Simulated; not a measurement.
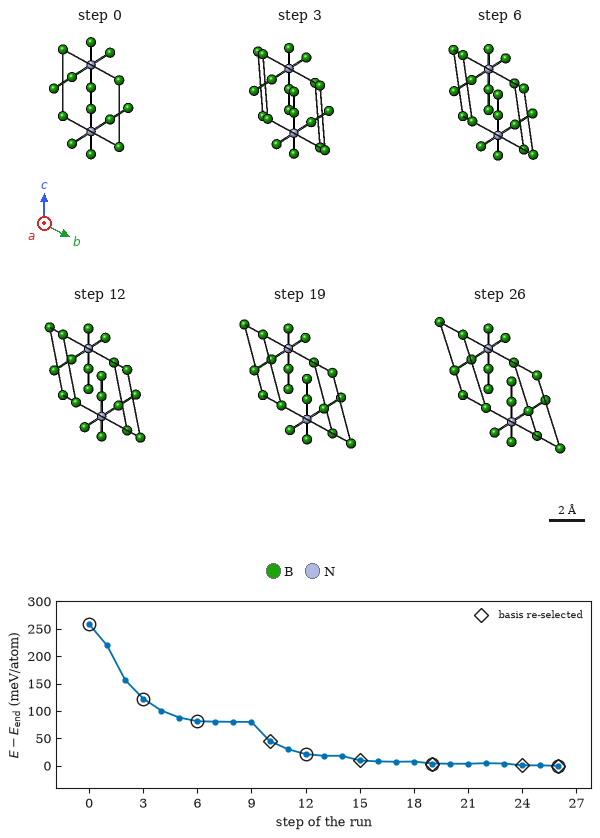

Frames of a relaxation of a crystal of B$_{5}$N (a generated structure, set up in I4/mmm) (coarse preliminary run), marked on the history of the run. A ball-and-stick model of the cell of the calculation, seen along the a axis.

Theory: DFT PBE, scalar-relativistic, plane waves, PAW.

Input file:
```yaml
crystal:
  lattice:
    - [-2.39776121, 2.39776121, 2.22485562]
    - [2.39776121, -2.39776121, 2.22485562]
    - [2.39776121, 2.39776121, -2.22485562]
  atoms:
    - { symbol: B, position: [0.5, 0.16082109, 0.66082109] }
    - { symbol: B, position: [0.5, 0.83917891, 0.33917891] }
    - { symbol: B, position: [0.16082109, 0.5, 0.66082109] }
    - { symbol: B, position: [0.83917891, 0.5, 0.33917891] }
    - { symbol: B, position: [0.0, 0.0, 0.0] }
    - { symbol: "N", position: [0.5, 0.5, 0.0] }
basis:
  ecutwfc: 420
kpoints:
  mp_grid: { grid: [6, 6, 6] }
hamiltonian:
  xc: pbe
scf:
  occupations: { method: gaussian, width: 0.1 }
  lower_state_search: "off"
output:
  forces: true
  stress: true
  eigenvalues: true
relax:
  adjacent_minimum: "off"
  f_tol: 0.04
  max_steps: 70
  cell: { stress_tol: 0.4 }
```

Command:
```bash
dft run input.yaml --threads 1 --pin off --max-ram 2560MiB --backend cpu --events-out ev --progress --plain --runs-dir out
```

Q: Describe the path.

A: The largest moves relative to the cell, 0.029 Å, are those of B1, B2, B3 and B4. B2 goes along [0 −1 −1]. N stays in place. Cell: a = b = c 4.056 → 4.923 Å (+21.4 %), α 107.5° → 127.6°, β 107.5° → 127.6°, γ 113.5° → 77.2°. Volume +41.9 %. Some distances before and after: B1–N6 1.627 → 1.444 Å, B1–B2 1.542 → 1.455 Å. The space group stays I4/mmm (No. 139). The energy falls by 259 meV per atom in 21 accepted moves (26 points after the start). Largest force component: 1.2 eV/Å at the start, 0.019 eV/Å at the end. The pressure goes from −12.05 to 0.06 GPa. At 5 points the geometry stayed and the basis and grid were re-selected for the new cell (energy shift of 34.7 meV per atom at most each time). Energy changes below include the shifts from bases selected anew. From step 0 to 3: B atoms move most (0.04 Å), volume −4.9 %, energy −136 meV per atom. From step 3 to 6: volume +10.2 %, energy −41.5 meV per atom. From step 6 to 12: volume +8.4 %, energy −60.0 meV per atom. From step 12 to 19: volume +13.6 %, energy −17.2 meV per atom. From step 19 to 26: volume +10.1 %, energy −4.2 meV per atom.

```tsv
step	E − E(0), meV/atom	largest force component, eV/Å	pressure, GPa	volume, Å³/atom	note
0	0.00	1.1888	-12.05	8.528	
1	-39.12	0.8767	-6.22	8.248	
2	-102.14	0.1001	2.31	8.043	
3	-136.03	0.3384	6.74	8.106	
4	-157.89	0.0670	3.79	8.420	
5	-170.63	0.0216	1.62	8.701	
6	-177.51	0.1723	0.89	8.929	
7	-178.12	0.2901	0.87	9.078	
8	-178.58	0.0396	-0.29	9.095	
9	-178.62	0.0030	-0.01	9.088	
10	-213.35	0.0067	2.70	9.088	same geometry, new basis
11	-228.28	0.0290	2.28	9.375	
12	-237.46	0.0788	2.03	9.675	
13	-240.56	0.0385	0.20	10.056	
14	-240.49	0.0215	0.16	10.191	
15	-249.12	0.0294	0.57	10.191	same geometry, new basis
16	-250.78	0.0324	0.13	10.500	
17	-251.43	0.0133	0.28	10.806	
18	-250.99	0.0085	0.04	10.992	
19	-254.64	0.0119	0.19	10.992	same geometry, new basis
20	-255.00	0.0148	0.13	11.289	
21	-255.03	0.0280	0.06	11.617	
22	-254.06	0.0302	-0.01	11.947	
23	-254.68	0.0186	-0.06	11.796	
24	-257.96	0.0206	0.07	11.796	same geometry, new basis
25	-258.02	0.0181	0.03	12.098	
26	-258.80	0.0186	0.06	12.098	same geometry, new basis
```

Timing: the PBE cell relaxation behind this (6 atoms in its input) took 58 s (wall time) on one thread of Arm Neoverse V1, with a peak memory of 0.35 GiB. The host was shared, and the program was a development build.
